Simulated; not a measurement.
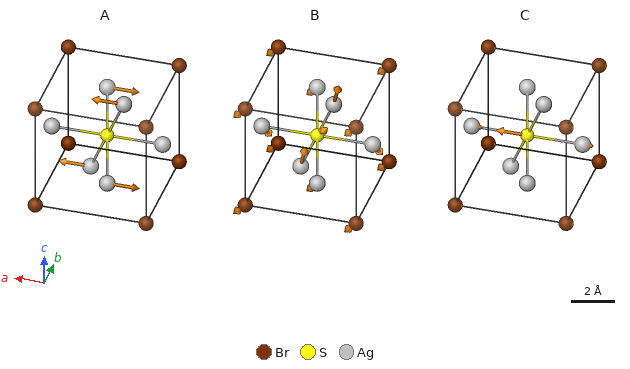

Modes of solid Ag3SBr (a generated structure) at a fixed volume, space group Pm-3m (No. 221), at the zone centre (one member of each degenerate set). The orange arrows give the relative displacements of the atoms. A ball-and-stick model of the cell of the calculation, seen from a free direction.

Level of theory: DFT PBE+D3(BJ), scalar-relativistic, plane waves, PAW.

Frequencies are those without the non-analytic (LO–TO) term.

> Give the symmetry species and the selection rules of each.

A is T₂u, silent by symmetry (neither infrared- nor Raman-active) (25i cm⁻¹). B is T₁u, infrared-active by symmetry (34 cm⁻¹). C is T₁u, infrared-active by symmetry (144 cm⁻¹). The crystal has a centre of inversion, so no mode is both.

Cost: the PBE+D3(BJ) phonon run behind this took 3.7 min of wall time on 2 threads of Intel Xeon 6975P-C (Granite Rapids), with a peak memory of 3.6 GiB. The host was shared with other jobs. The program was a development build.
